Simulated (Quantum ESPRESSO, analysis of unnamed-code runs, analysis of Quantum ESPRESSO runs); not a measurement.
**Al-H pair in Si: local vibrational mode, PBE (Quantum ESPRESSO)**

Subject: Al-H pair in Si. Wanted: its local vibrational mode, in one set-up (PBE, GBRV 1.5 PBE, 64-site cell, measured lattice, k: the zone centre alone). The model is a cell of 64 host atoms with Al put on another atom's site and H put in between. The frequencies come from force constants among the defect atom and its neighbours, with the masses of the isotopes named. The measured lattice removes the functional's error in the volume.

Measured beforehand: Si-H stretch, 1H: 2201 cm⁻¹, by IR absorption (quoted in “Local vibrational modes of impurities in silicon”, 2008, M.D. McCluskey, quoting earlier work (1987)). The runs below try to reproduce this.

Program: Quantum ESPRESSO 7.5. Level of theory: Quantum ESPRESSO plane-wave DFT, PBE, GBRV 1.5 PBE potentials; relaxation of all atoms of a defect supercell. Results are calculated unless marked as measured.

## 1. Set-up

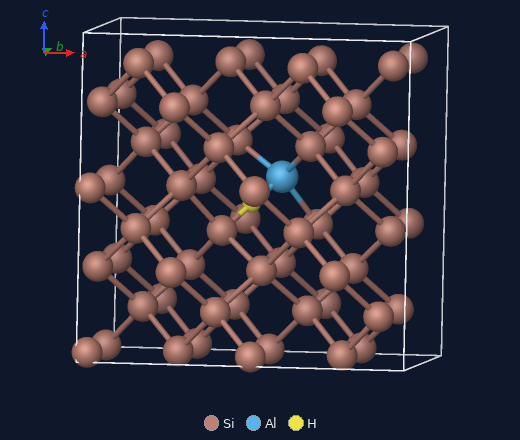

The starting structure, seen slightly off an axis (silicon pink, aluminium blue, hydrogen yellow). Bonds to atoms that aren't drawn are left out.

The cell holds 65 atoms: 63 Si, 1 Al and 1 H. Cell: a = 10.862 Å, b = 10.862 Å, c = 10.862 Å, α = 90.0°, β = 90.0°, γ = 90.0°. It derives from Si (space group Fd-3m). Nearest the centre at fractional (0.346, 0.346, 0.346): H65 at 0.53 Å, Al8 at 1.01 Å, Si4 at 2.04 Å, Si49 at 2.58 Å, Si42 at 2.58 Å, Si27 at 2.60 Å, Si6 at 3.40 Å, Si5 at 3.42 Å.

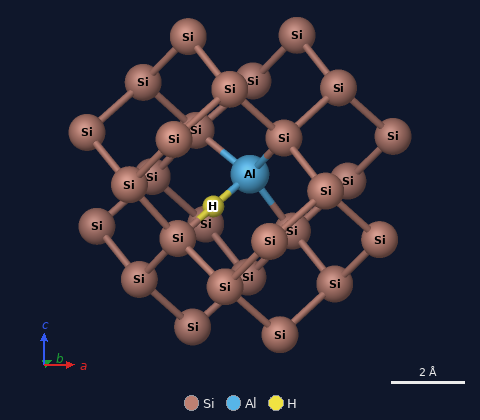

The atoms within 5 Å of the centre.

The host's primitive cell comes from a first run (Quantum ESPRESSO plane-wave DFT, PBE, GBRV 1.5 PBE potentials; relaxation of all atoms of a defect-free cell): vectors of 3.840, 3.840 and 3.840 Å. That is 20.02 Å³ an atom. The supercell is built on it.

## 2. Relaxation, charge 0

Every later number rests on the structure around the defect, so the atoms are relaxed at the host's lattice first.

pw.in

```
&CONTROL
  calculation = 'relax'
  prefix = 'pwscf'
  outdir = './tmp'
  pseudo_dir = './pseudo'
  tprnfor = .true.
  disk_io = 'low'
  nstep = 70
  forc_conv_thr = 0.00039
  etot_conv_thr = 0.0001
/
&SYSTEM
  ibrav = 0
  nat = 65
  ntyp = 3
  ecutwfc = 45
  ecutrho = 360
  nbnd = 132
  occupations = 'smearing'
  smearing = 'fd'
  degauss = 0.00073499
  nosym = .true.
/
&ELECTRONS
  conv_thr = 6d-08
  electron_maxstep = 100
  mixing_beta = 0.5
/
&IONS
  ion_dynamics = 'bfgs'
/
ATOMIC_SPECIES
Si    28.0850 si_pbe_v1.uspp.F.UPF
Al    26.9815 al_pbe_v1.uspp.F.UPF
H      1.0080 h_pbe_v1.4.uspp.F.UPF
CELL_PARAMETERS angstrom
  10.8619200000    0.0000000000    0.0000000000
   0.0000000000   10.8619200000    0.0000000000
   0.0000000000    0.0000000000   10.8619200000
ATOMIC_POSITIONS crystal
Si     0.0014674581    0.0000436341    0.2488886808
Si    -0.0006804408    0.2517048585    0.0001443106
Si     0.2495042645   -0.0015534855    0.0008551589
Si     0.2377229961    0.2358751817    0.2380069675
Si     0.1241513830    0.1246628357    0.3765989175
Si     0.1257621179    0.3766193042    0.1245671052
Si     0.3735682673    0.1240075114    0.1244037823
Al     0.3992314113    0.4004367241    0.3979248597
Si    -0.0010813996    0.0014565837    0.7503151294
Si    -0.0012410638    0.2486445713    0.5001137594
Si     0.2496628459   -0.0016418973    0.5007621471
Si     0.2514403508    0.2511468296    0.7500232216
Si     0.1244766978    0.1262981183    0.8738035839
Si     0.1246749707    0.3767813978    0.6246663152
Si     0.3744283295    0.1267170527    0.6253395444
Si     0.3737402953    0.3736570610    0.8749948506
Si     0.0007788661    0.4983788374    0.2503944201
Si    -0.0009218105    0.7513106581    0.0009070879
Si     0.2499304400    0.5011052503    0.0014710373
Si     0.2491405926    0.7512917838    0.2509915045
Si     0.1248156978    0.6233735524    0.3741567512
Si     0.1259851191    0.8737821970    0.1240320827
Si     0.3742448108    0.6235680282    0.1258772192
Si     0.3757623015    0.8757464028    0.3765007154
Si     0.0012091209    0.4988350904    0.7507558968
Si     0.0002887705    0.7491152219    0.5015887564
Si     0.2483128882    0.5005644495    0.5004747822
Si     0.2509586584    0.7510477690    0.7488280265
Si     0.1237353257    0.6250184871    0.8736618577
Si     0.1253853598    0.8767242544    0.6244815291
Si     0.3761654485    0.6247737204    0.6235925573
Si     0.3736592431    0.8743500307    0.8739182059
Si     0.4989073916    0.0001416554    0.2485247006
Si     0.5017747759    0.2504309456    0.0002341452
Si     0.7485645992   -0.0011163408    0.0002894399
Si     0.7508154646    0.2499062062    0.2483517926
Si     0.6249655866    0.1234145353    0.3740643265
Si     0.6245838760    0.3742788819    0.1266423146
Si     0.8734108468    0.1245479406    0.1241872257
Si     0.8765167011    0.3739811615    0.3747720670
Si     0.5006594997    0.0006363943    0.7484029934
Si     0.5009861310    0.2514439467    0.4994229982
Si     0.7498291700    0.0018048410    0.5003220770
Si     0.7484163915    0.2492540218    0.7505710240
Si     0.6250941654    0.1251595733    0.8731680511
Si     0.6233229826    0.3749696028    0.6242403578
Si     0.8765406485    0.1249390784    0.6239934920
Si     0.8749979622    0.3764827007    0.8739082298
Si     0.4994286931    0.5000383872    0.2517500007
Si     0.5005131114    0.7515174422   -0.0009079942
Si     0.7515076024    0.4989825234    0.0002867819
Si     0.7482250612    0.7503872166    0.2496999613
Si     0.6237733945    0.6243899178    0.3762302871
Si     0.6257048781    0.8760543077    0.1263348969
Si     0.8738971353    0.6262715086    0.1257465406
Si     0.8735475617    0.8754671169    0.3739691787
Si     0.5002219287    0.5010568267    0.7485086139
Si     0.5008630555    0.7511154963    0.5011837106
Si     0.7508001376    0.4988808282    0.4987762345
Si     0.7495905015    0.7507029470    0.7516518306
Si     0.6256089083    0.6258840596    0.8735039930
Si     0.6235801685    0.8758860931    0.6257676490
Si     0.8767835217    0.6247905783    0.6254068913
Si     0.8751248315    0.8732037819    0.8746147921
H      0.3173029679    0.3173064173    0.3178210884
K_POINTS gamma
```

Launch:

```
$ OMP_NUM_THREADS=1 mpirun -n 4 pw.x -in pw.in > pw.out
```

Output:

```text
This program is part of the open-source Quantum ESPRESSO suite
     for quantum simulation of materials; please cite
         "P. Giannozzi et al., J. Phys.:Condens. Matter 21 395502 (2009);
         "P. Giannozzi et al., J. Phys.:Condens. Matter 29 465901 (2017);
         "P. Giannozzi et al., J. Chem. Phys. 152 154105 (2020);
          URL
     in publications or presentations arising from this work. More details at

     gamma-point specific algorithms are used

     Subspace diagonalization in iterative solution of the eigenvalue problem:
     a serial algorithm will be used

     --------------------
     sticks:   dense  smooth     PW     G-vecs:    dense   smooth      PW
     Min        3009    1500    371               249227    87984   10964
     Max        3012    1502    374               249236    87994   10970
     Sum       12041    6005   1489               996923   351963   43867

     Using Slab Decomposition

     bravais-lattice index     =            0
     lattice parameter (alat)  =      20.5261  a.u.
     unit-cell volume          =    8648.0143 (a.u.)^3
     number of atoms/cell      =           65
     number of atomic types    =            3
     number of electrons       =       256.00
     number of Kohn-Sham states=          132
     kinetic-energy cutoff     =      45.0000  Ry
     charge density cutoff     =     360.0000  Ry
     scf convergence threshold =      6.0E-08
     mixing beta               =       0.5000
     number of iterations used =            8  plain     mixing
     energy convergence thresh.=      1.0E-04
     force convergence thresh. =      3.9E-04
     Exchange-correlation=  SLA  PW   PBX  PBC
                           (   1   4   3   4   0   0   0)
     nstep                     =           70

     celldm(1)=  20.526054  celldm(2)=   0.000000  celldm(3)=   0.000000
     celldm(4)=   0.000000  celldm(5)=   0.000000  celldm(6)=   0.000000

     crystal axes: (cart. coord. in units of alat)
               a(1) = (   1.000000   0.000000   0.000000 )
               a(2) = (   0.000000   1.000000   0.000000 )
               a(3) = (   0.000000   0.000000   1.000000 )

     reciprocal axes: (cart. coord. in units 2 pi/alat)
               b(1) = (  1.000000  0.000000  0.000000 )
               b(2) = (  0.000000  1.000000  0.000000 )
               b(3) = (  0.000000  0.000000  1.000000 )

     PseudoPot. # 1 for Si read from file:
     si_pbe_v1.uspp.F.UPF
     Pseudo is Ultrasoft + core correction, Zval =  4.0
     Generated by new atomic code, or converted to UPF format
     Using radial grid of  899 points,  6 beta functions with:
                l(1) =   0
                l(2) =   0
                l(3) =   1
                l(4) =   1
                l(5) =   2
                l(6) =   2
     Q(r) pseudized with  8 coefficients,  rinner =    0.900   0.900   0.900
                                                       0.900   0.900

     PseudoPot. # 2 for Al read from file:
     al_pbe_v1.uspp.F.UPF
     Pseudo is Ultrasoft + core correction, Zval =  3.0
     Generated by new atomic code, or converted to UPF format
     Using radial grid of  893 points,  3 beta functions with:
                l(1) =   0
                l(2) =   1
                l(3) =   2
     Q(r) pseudized with  8 coefficients,  rinner =    0.900   0.900   0.900
                                                       0.900   0.900

     PseudoPot. # 3 for H  read from file:
     h_pbe_v1.4.uspp.F.UPF
     Pseudo is Ultrasoft, Zval =  1.0
     Generated by new atomic code, or converted to UPF format
     Using radial grid of  615 points,  2 beta functions with:
                l(1) =   0
                l(2) =   0
     Q(r) pseudized with  8 coefficients,  rinner =    0.700

     atomic species   valence    mass     pseudopotential
     Si                4.00    28.08500     Si( 1.00)
     Al                3.00    26.98150     Al( 1.00)
     H                 1.00     1.00800     H ( 1.00)

     No symmetry found

   Cartesian axes

     site n.     atom                  positions (alat units)
         1        Si     tau(   1) = (   0.0014675   0.0000436   0.2488887  )
         2        Si     tau(   2) = (  -0.0006804   0.2517049   0.0001443  )
         3        Si     tau(   3) = (   0.2495043  -0.0015535   0.0008552  )
         4        Si     tau(   4) = (   0.2377230   0.2358752   0.2380070  )
         5        Si     tau(   5) = (   0.1241514   0.1246628   0.3765989  )
         6        Si     tau(   6) = (   0.1257621   0.3766193   0.1245671  )
         7        Si     tau(   7) = (   0.3735683   0.1240075   0.1244038  )
         8        Al     tau(   8) = (   0.3992314   0.4004367   0.3979249  )
         9        Si     tau(   9) = (  -0.0010814   0.0014566   0.7503151  )
        10        Si     tau(  10) = (  -0.0012411   0.2486446   0.5001138  )
        11        Si     tau(  11) = (   0.2496628  -0.0016419   0.5007621  )
        12        Si     tau(  12) = (   0.2514404   0.2511468   0.7500232  )
        13        Si     tau(  13) = (   0.1244767   0.1262981   0.8738036  )
        14        Si     tau(  14) = (   0.1246750   0.3767814   0.6246663  )
        15        Si     tau(  15) = (   0.3744283   0.1267171   0.6253395  )
        16        Si     tau(  16) = (   0.3737403   0.3736571   0.8749949  )
        17        Si     tau(  17) = (   0.0007789   0.4983788   0.2503944  )
[...]
57        Si     tau(  57) = (   0.5002219   0.5010568   0.7485086  )
        58        Si     tau(  58) = (   0.5008631   0.7511155   0.5011837  )
        59        Si     tau(  59) = (   0.7508001   0.4988808   0.4987762  )
        60        Si     tau(  60) = (   0.7495905   0.7507029   0.7516518  )
        61        Si     tau(  61) = (   0.6256089   0.6258841   0.8735040  )
        62        Si     tau(  62) = (   0.6235802   0.8758861   0.6257676  )
        63        Si     tau(  63) = (   0.8767835   0.6247906   0.6254069  )
        64        Si     tau(  64) = (   0.8751248   0.8732038   0.8746148  )
        65        H      tau(  65) = (   0.3173030   0.3173064   0.3178211  )

     number of k points=     1  Fermi-Dirac smearing, width (Ry)=  0.0007
                       cart. coord. in units 2pi/alat
        k(    1) = (   0.0000000   0.0000000   0.0000000), wk =   2.0000000

     Dense  grid:   498462 G-vectors     FFT dimensions: ( 125, 125, 125)

     Smooth grid:   175982 G-vectors     FFT dimensions: (  90,  90,  90)

     Initial potential from superposition of free atoms

     starting charge     255.9552, renormalised to     256.0000
[...]
atom    6 type  1   force =    -0.00020129   -0.00003568   -0.00013476
     atom    7 type  1   force =    -0.00016734   -0.00017896   -0.00021586
     atom    8 type  2   force =    -0.00007260   -0.00019908   -0.00006766
     atom    9 type  1   force =     0.00010261    0.00013066    0.00011777
     atom   10 type  1   force =    -0.00013456    0.00002694   -0.00003880
     atom   11 type  1   force =     0.00010508   -0.00004183    0.00003867
     atom   12 type  1   force =    -0.00002421   -0.00006966    0.00019694
     atom   13 type  1   force =    -0.00020610   -0.00022613    0.00028679
     atom   14 type  1   force =    -0.00003903    0.00009349   -0.00010529
     atom   15 type  1   force =    -0.00000506   -0.00007637   -0.00000258
     atom   16 type  1   force =     0.00003570    0.00007529   -0.00013792
[...]
Total force =     0.001631     Total SCF correction =     0.000038
     Energy error            =      5.9E-06 Ry
     Gradient error          =      4.3E-04 Ry/Bohr

     number of scf cycles    =  18
     number of bfgs steps    =  17

     energy             old  =    -611.8642169376 Ry
     energy             new  =    -611.8642228461 Ry

     CASE: energy            _new < energy            _old

     new trust radius        =       0.0017194188 bohr
     new conv_thr            =       0.0000000006 Ry

ATOMIC_POSITIONS (crystal)
Si              -0.0020470167       -0.0018117489        0.2492513362
Si              -0.0019178482        0.2495906530       -0.0019614562
Si               0.2491600597       -0.0018070754       -0.0020553715
Si               0.2312267508        0.2314303236        0.2313681421
Si               0.1202724561        0.1204624551        0.3770760251
Si               0.1204488430        0.3773304204        0.1204990171
Si               0.3769156617        0.1205013693        0.1203137149
Al               0.4006270563        0.4012492475        0.4006898762
Si              -0.0001990486        0.0000675864        0.7494071086
Si              -0.0006740234        0.2509346192        0.5004226425
Si               0.2508049932       -0.0004821079        0.5003452652
Si               0.2502656975        0.2503973334        0.7498478490
Si               0.1248870004        0.1251747726        0.8740886610
Si               0.1234642559        0.3753765391        0.6268254606
Si               0.3752866798        0.1237782198        0.6266217442
Si               0.3752048135        0.3753312781        0.8744857310
[...]
NEW-OLD atomic charge density approx. for the potential

     negative rho (up, down):  1.957E-05 0.000E+00

     Self-consistent Calculation

     iteration #  1     ecut=    45.00 Ry     beta= 0.50
     Davidson diagonalization with overlap
     ethr =  1.00E-06,  avg # of iterations =  2.0

     Threshold (ethr) on eigenvalues was too large:
     Diagonalizing with lowered threshold

     Davidson diagonalization with overlap
     ethr =  2.66E-10,  avg # of iterations =  9.0

     negative rho (up, down):  1.986E-05 0.000E+00

     total energy              =    -611.86422672 Ry
     estimated scf accuracy    <       0.00000144 Ry

     iteration #  2     ecut=    45.00 Ry     beta= 0.50
     Davidson diagonalization with overlap
     ethr =  5.63E-10,  avg # of iterations =  2.0

     negative rho (up, down):  1.999E-05 0.000E+00

     total energy              =    -611.86422686 Ry
     estimated scf accuracy    <       0.00000033 Ry

     iteration #  3     ecut=    45.00 Ry     beta= 0.50
     Davidson diagonalization with overlap
     ethr =  1.30E-10,  avg # of iterations =  2.0

     negative rho (up, down):  2.009E-05 0.000E+00

     total energy              =    -611.86422691 Ry
     estimated scf accuracy    <       0.00000011 Ry

     iteration #  4     ecut=    45.00 Ry     beta= 0.50
     Davidson diagonalization with overlap
     ethr =  4.18E-11,  avg # of iterations =  2.0

     negative rho (up, down):  2.012E-05 0.000E+00

     total energy              =    -611.86422692 Ry
     estimated scf accuracy    <       0.00000002 Ry

     iteration #  5     ecut=    45.00 Ry     beta= 0.50
     Davidson diagonalization with overlap
     ethr =  6.87E-12,  avg # of iterations =  3.0

     negative rho (up, down):  2.014E-05 0.000E+00

     total energy              =    -611.86422693 Ry
     estimated scf accuracy    <          7.2E-09 Ry

     iteration #  6     ecut=    45.00 Ry     beta= 0.50
     Davidson diagonalization with overlap
     ethr =  2.80E-12,  avg # of iterations =  3.0

     negative rho (up, down):  2.015E-05 0.000E+00

     End of self-consistent calculation

          k = 0.0000 0.0000 0.0000 ( 21934 PWs)   bands (ev):

[...]
2.3396   2.3864   2.3865   2.3999   2.4002   2.4065   2.4190   2.4191
     2.4343   2.4347   2.4436   2.4536   2.4656   2.4657   2.4841   2.6298
     2.6507   2.6512   2.7006   2.7008   2.8246   2.8252   2.9603   3.3168
     3.3557   3.3558   3.3765   3.4393   3.4394   4.2257   4.2561   4.2563
     4.3108   4.3142   4.3144   4.3192   4.3278   4.3344   4.3345   4.4520
     4.4523   4.7855   4.8239   4.8243   4.8563   4.8766   4.8854   4.8855
     4.8956   4.9169   4.9169   4.9393   4.9395   4.9755   4.9891   4.9892
     5.0263   5.0263   5.0446   5.4156   5.4163   6.1858   6.2818   6.2822
     6.8332   6.8537   6.9381   6.9382

     the Fermi energy is     6.5346 ev

!    total energy              =    -611.86422693 Ry
     estimated scf accuracy    <          2.6E-10 Ry
     smearing contrib. (-TS)   =      -0.00000000 Ry
     internal energy E=F+TS    =    -611.86422693 Ry

     The total energy is F=E-TS. E is the sum of the following terms:
     one-electron contribution =     161.92217832 Ry
     hartree contribution      =      37.36908878 Ry
     xc contribution           =    -277.25449239 Ry
     ewald contribution        =    -533.90100163 Ry

     convergence has been achieved in   6 iterations

     negative rho (up, down):  2.015E-05 0.000E+00

     Forces acting on atoms (cartesian axes, Ry/au):

[...]
atom   58 type  1   force =     0.00012956    0.00015129    0.00002580
     atom   59 type  1   force =     0.00008202    0.00019278    0.00002263
     atom   60 type  1   force =     0.00002220    0.00000463    0.00011237
     atom   61 type  1   force =     0.00011011    0.00022120    0.00002482
     atom   62 type  1   force =     0.00007021   -0.00001027    0.00019079
     atom   63 type  1   force =     0.00003192    0.00023522    0.00002955
     atom   64 type  1   force =    -0.00004262   -0.00004841   -0.00009025
     atom   65 type  3   force =     0.00023169   -0.00005402    0.00021989

     Total force =     0.001345     Total SCF correction =     0.000023
     Energy error            =      4.1E-06 Ry
     Gradient error          =      2.4E-04 Ry/Bohr

     bfgs converged in  19 scf cycles and  18 bfgs steps
     (criteria: energy <  1.0E-04 Ry, force <  3.9E-04 Ry/Bohr)

     End of BFGS Geometry Optimization

     Final energy             =    -611.8642269267 Ry

     File ./tmp/pwscf.bfgs deleted, as requested
Begin final coordinates

ATOMIC_POSITIONS (crystal)
[...]
Si               0.4999271597        0.7493955541        0.5000205274
Si               0.7492890201        0.5000933145        0.4999908745
Si               0.7499996853        0.7501412050        0.7499696982
Si               0.6246832761        0.6249723089        0.8745527680
Si               0.6247551489        0.8747750031        0.6247949838
Si               0.8746400433        0.6249794654        0.6247278873
Si               0.8750620294        0.8751885377        0.8750767980
H                0.3111885436        0.3096446933        0.3112053906
End final coordinates

=------------------------------------------------------------------------------=
   JOB DONE.
=------------------------------------------------------------------------------=
```

It took 12 min on 4 MPI ranks of Arm Neoverse V2, shared host; peak memory 3.5 GiB; 48 min of CPU time.

[end of part 1 of 2]

[Logs are printed without paths, hosts, clocks, repeated set-up lines and the standing remarks that a program may print on its own settings, such as how far it seeks lower states.]

[Hosts, paths, dates, database ids (printed as entryN), source tags and the programs' standing remarks are cut or masked in the printed files.]

[For some hosts the program warned that the k-mesh of the response run may be too coarse for force constants and the static dielectric constant; such warnings are not shown here.]
